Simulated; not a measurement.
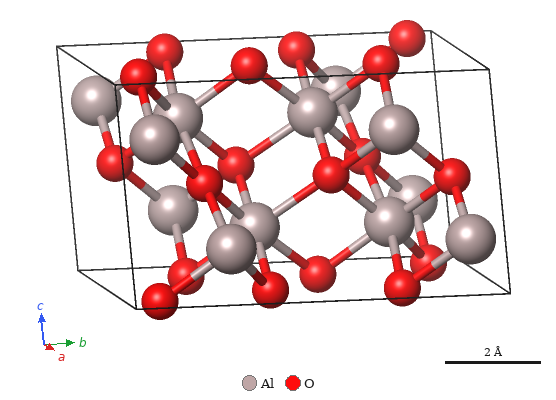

This ball-and-stick model is shown slightly off an axis. The box is the conventional unit cell; atoms on or close to its faces, edges and corners are drawn wherever they repeat. Cell: a = 5.07 Å, b = 8.15 Å, c = 4.87 Å, α = 90.00°, β = 112.37°, γ = 90.00°.

Its origin is a structure type filled with these elements by a generator (whether the compound takes this form wasn't checked). Earlier steps of the study may have refined or changed the cell and positions. A calculation with the program used it as input.

Give a description of the structure.

Answer. The stoichiometry is Al2O3. The structure has C2/c (No. 15) symmetry and a base-centred monoclinic lattice. One cell contains 8 Al, 12 O, 20 atoms in all. Each Al has six O in a distorted octahedral arrangement at about 1.9 to 2.1 Å. Each O atom is coordinated by four Al at about 1.9 to 2.1 Å. The bonds build a three-dimensional framework.

Setup: unnamed code, DFT PBE, scalar-relativistic, plane waves, PAW; plane-wave cutoff 420 eV, k-points about 0.26 Å⁻¹ apart, Gaussian smearing of 0.02 eV, no spin polarisation.

How large a gap does the method give, if there is one?

Answer. An insulator at this level, with a gap of 4.80 eV, indirect.

How charged are the atoms, by the Bader scheme?

Answer. Al +2.55 e; O -1.70 e.

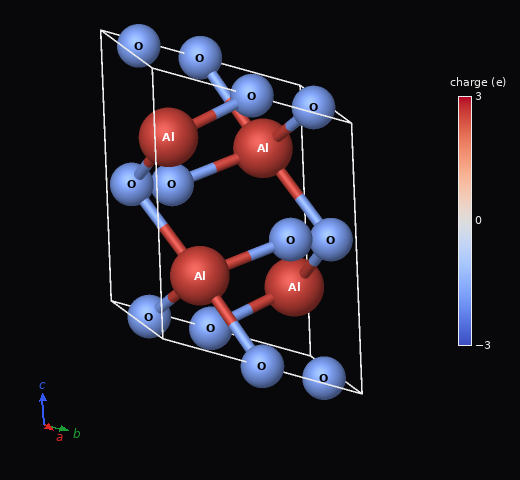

The atoms coloured by those charges. The run's cell of 10 atoms is drawn, so axes and origin can differ from the first picture.

Are forces and stress small enough to call this relaxed?

Answer. Yes. The largest force is 0.01 eV/Å. The pressure is 0.0 GPa, close to zero.

Run time: the PBE single point behind this (10 atoms in its input) needed 2.3 min (wall time) on one thread of Intel Xeon Platinum 8488C (Sapphire Rapids), with a peak memory of 0.77 GiB. Command: `dft run input.yaml --threads 1 --pin off --max-ram 2560MiB --backend cpu --events-out ev --progress --plain --runs-dir out`. The host was shared with other jobs. The program was a development build.
